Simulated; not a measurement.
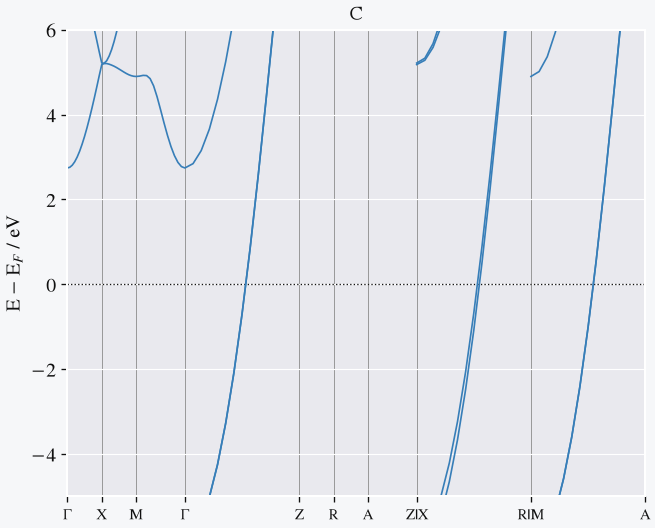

Band structure. Energies are counted from the Fermi level.

**What lattice type does the k path imply?**

A primitive tetragonal lattice: the path Γ–X–M–Γ–Z–R–A–Z|X–R|M–A runs through the special points of its Brillouin zone.

Input of the run:

```yaml
crystal:
  lattice:
    - [4.25517, 0.0, 0.0]
    - [0.0, 4.25517, 0.0]
    - [0.0, 0.0, 1.28229]
  atoms:
    - { symbol: C, position: [0.5, 0.5, 0.5] }
hamiltonian:
  xc: lda
  pseudopotentials: { kind: paw }
kpoints:
  mp_grid: { grid: [4, 4, 11] }
  band_path:
    path:
      - [[0.0, 0.0, 0.0], [0.0, 0.5, 0.0], [0.5, 0.5, 0.0], [0.0, 0.0, 0.0], [0.0, 0.0, 0.5], [0.0, 0.5, 0.5], [0.5, 0.5, 0.5], [0.0, 0.0, 0.5]]
      - [[0.0, 0.5, 0.0], [0.0, 0.5, 0.5]]
      - [[0.5, 0.5, 0.0], [0.5, 0.5, 0.5]]
    npoints: 14
scf:
  occupations: { method: fermi_dirac, width: 0.05 }
  n_extra_bands: 6
output:
  forces: true
  stress: true
  eigenvalues: true
  fatbands: true
  write_density: true
  write_potential: true
  elf: true
  volumetric_format: npy
```

System: C, space group P4/mmm, 1 atom in the cell.

Method: LDA, built-in PAW, no spin polarisation, no spin-orbit coupling, 4×4×11 k mesh, 420 eV cutoff, Fermi-Dirac smearing of 0.05 eV.

**Is there a gap at the Fermi level?**

A metal: 2 bands cross the Fermi level along this path.

**On which lines of the path do bands cross the Fermi level?**

Bands cross the Fermi level on Γ–Z, X–R and M–A, and not on Γ–X, X–M, M–Γ, Z–R, R–A and A–Z.

The k mesh is coarse (spacing up to 0.45 Å⁻¹), so the values aren't converged. The PAW data sets were made with another functional. The cell was built by a generator and needn't be a form met in nature.

Cost: the LDA band structure behind this took 0.89 s (wall time) on 2 threads of Arm Neoverse V1, with a peak memory of 0.25 GiB. Command: `dft run input.yaml --threads 2 --pin off --max-ram 5632MiB --backend cpu --events-out ev --progress --plain --runs-dir out`. The host was shared with other jobs. The program was a development build.
